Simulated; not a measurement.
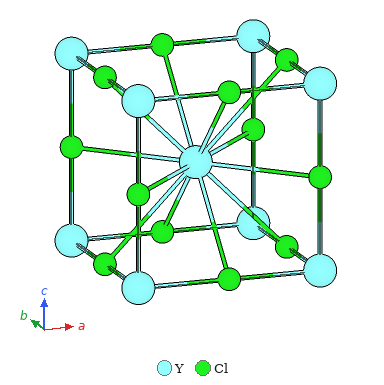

Ball-and-stick model, viewed slightly off an axis. Thin lines show the conventional unit cell, with boundary atoms drawn in all their periodic places. Cell: a = 5.29 Å, b = 5.29 Å, c = 5.29 Å, α = 90.00°, β = 90.00°, γ = 90.00°.

The model was built from a structure type filled with these elements by a generator (whether the compound takes this form wasn't checked). Earlier steps of the study may have refined or changed the cell and positions. It went into a calculation with the program.

Question: Explain the picture.

Answer: Formula: Y2Cl3. Symmetry: Pm-3m (No. 221), primitive cubic lattice. Cell content 2 Y, 3 Cl; Z = 1. Counting atoms within bonding range gives coordination numbers of Y 6 to 12 (mean 9.0) and Cl 6.

The numbers come from DFT PBE, scalar-relativistic, plane waves, PAW, using a 420 eV plane-wave basis, 8×8×8 k-points, Gaussian smearing of 0.1 eV, no spin polarisation.

Question: Predict the gap.

Answer: No gap: in this calculation bands cross the Fermi level.

Question: How charged are the atoms, by the Bader scheme?

Answer: Y +1.05 to +1.86 e; Cl -0.97 e.

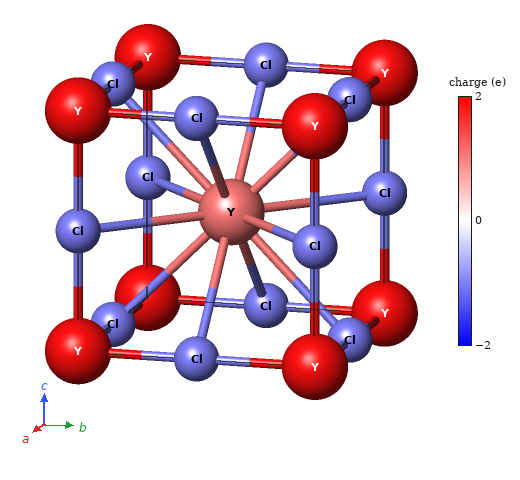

The atoms coloured by those charges. The run's cell of 5 atoms is drawn.

Question: Has the structure come to rest?

Answer: Yes. All forces vanish to within 0.01 eV/Å. The pressure is 0.0 GPa, close to zero.

The PBE single point behind this (5 atoms in its input) needed 41 s of wall time on one thread of Intel Xeon Platinum 8488C (Sapphire Rapids), with a peak memory of 0.58 GiB. Command: `dft run input.yaml --threads 1 --pin off --max-ram 2560MiB --backend cpu --events-out ev --progress --plain --runs-dir out`. The host was shared, so the time is rough. The program was a development build.
